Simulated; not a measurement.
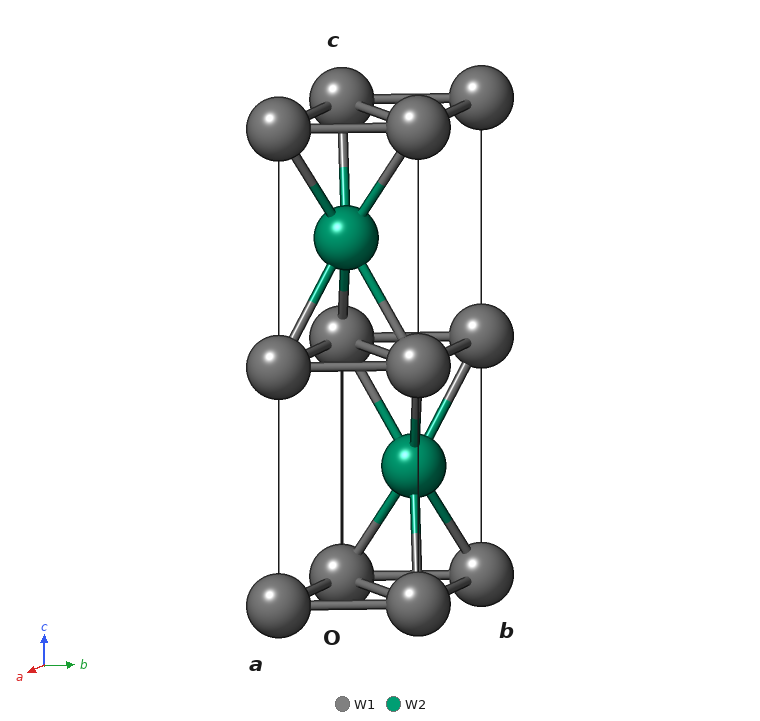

One unit cell; atoms that symmetry makes equivalent share a colour (atoms on faces, edges and corners are repeated). Crystal: W, the end point of a relaxation with DFT, LDA (PW92), plane waves (420 eV) with PAW, scalar-relativistic; the starting structure was generated, so it need not be a known form of this composition. The drawing is computed from the coordinates (standard cell, symmetry found to 0.002 Å).

a = 2.745 Å, b = 2.745 Å, c = 9.637 Å, α = 90.00°, β = 90.00°, γ = 120.00°; space group P6_3/mmc (No. 194).

One atom of each site: W1 (0, 0, 0); W2 (1/3, 2/3, 1/4).

### Give the multiplicity, Wyckoff letter and site symmetry of each site.

```json
{"site": "W1", "Wyckoff": "2a", "symmetry": "-3m."}
{"site": "W2", "Wyckoff": "2c", "symmetry": "-6m2"}
```

### How many free positional parameters does the structure have?

0: W1 0, W2 0.

Cost: the run behind this (4 atoms in its input) took 10 s of wall time on 2 threads of Intel Xeon 6975P-C (Granite Rapids). The host was shared, so the time is rough. The program was a development build.
